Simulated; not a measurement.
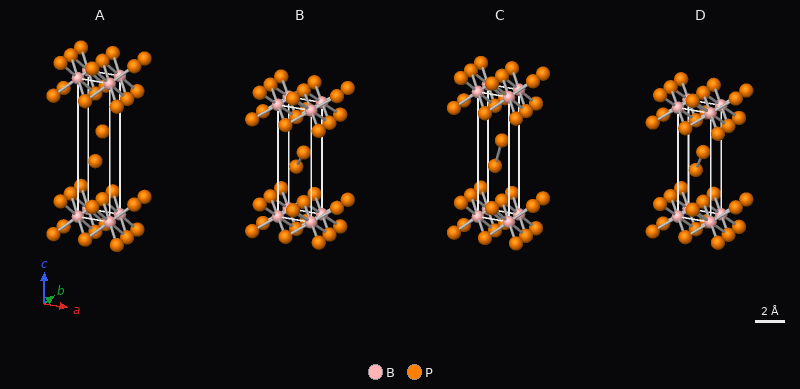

4 geometries from one relaxation of a crystal of BP$_{4}$ (a generated structure, set up in P-3m1) (coarse preliminary run), in shuffled order. Style: ball-and-stick. Shown: the cell of the calculation, slightly off an axis.

All numbers below come from DFT PBE, scalar-relativistic, plane waves, PAW. (plane-wave cutoff 420 eV; k-point mesh 6 × 6 × 2; occupations gaussian; smearing width 0.1 eV; no spin polarisation; cell and atoms relaxed; force threshold 0.04 eV/Å; at most 70 steps)

### Put them in the order of the run, from the start to the converged end.

A, C, D, B. They are steps 0, 2, 5, 11, at +1.961 eV per cell of the calculation, +1.061 eV per cell of the calculation, +0.273 eV per cell of the calculation relative to the last. The largest moves relative to the cell, 0.31 Å, are those of P atoms. B stays in place. The volume changes by −11.2 %, with a = b 3.046 → 3.193 Å (+4.8 %), c 9.793 → 7.908 Å (−19.2 %). Some distances before and after: P–P 2.986 → 2.274 Å, B–P 2.195 → 2.150 Å. New near contacts form, among them: P–P (2.99 → 2.27 Å). Bond angles that change, for instance: P–B–P 92.1° → 84.1°, P–B–P 87.9° → 95.9°, B–P–B 87.9° → 95.9°. The space group stays P-3m1 (No. 164). Over 10 accepted moves (11 points after the start) the energy falls by 1.961 eV per cell of the calculation. Largest force component: 1.3 eV/Å at the start, 0.0088 eV/Å at the end. Pressure: −13.66 GPa at the start and 0.20 GPa at the end. At 1 point the geometry stayed and the basis and grid were re-selected for the new cell (energy shift of 1.5 meV per cell of the calculation at most each time).

Limits of the set-up: without a dispersion correction the spacing of layers or molecules that only dispersion holds together is unreliable.

The PBE cell relaxation behind this (5 atoms in its input) needed 18 s of wall time on one thread of Arm Neoverse V2, with a peak memory of 0.32 GiB. Command: `dft run input.yaml --threads 1 --pin off --max-ram 2560MiB --backend cpu --events-out ev --progress --plain --runs-dir out`. The host was shared with other jobs. The program was a development build.
